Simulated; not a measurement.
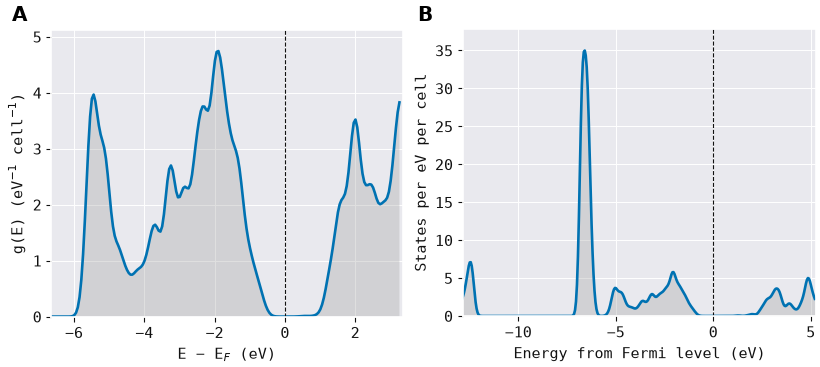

Two computed total densities of states (energies from the Fermi level, put mid-gap where there is a gap; curves built from the levels of the k mesh are broadened by Gaussians of 0.3 to 0.4 eV).

Match each plot to its system.
1. AlAs, space group P6_3mc, 4 atoms in the cell, wurtzite type, hydrostatic strain +4.0%; PBE, the program
2. ZnS, space group P6_3mc (No. 186), 4 atoms in the cell, wurtzite type, hydrostatic strain +4.0%; PBE, the program

Answer. A is 1 (AlAs: gap 1.1 eV, 4 atoms in the cell); B is 2 (ZnS: gap 1.7 eV, 4 atoms in the cell).

Run times: of two timed runs behind this (PBE single point), the shorter took 4.6 s of wall time and the longer 5.8 s, on 2 threads of AMD EPYC 7R13 (Zen 3). Shared hosts; development build.
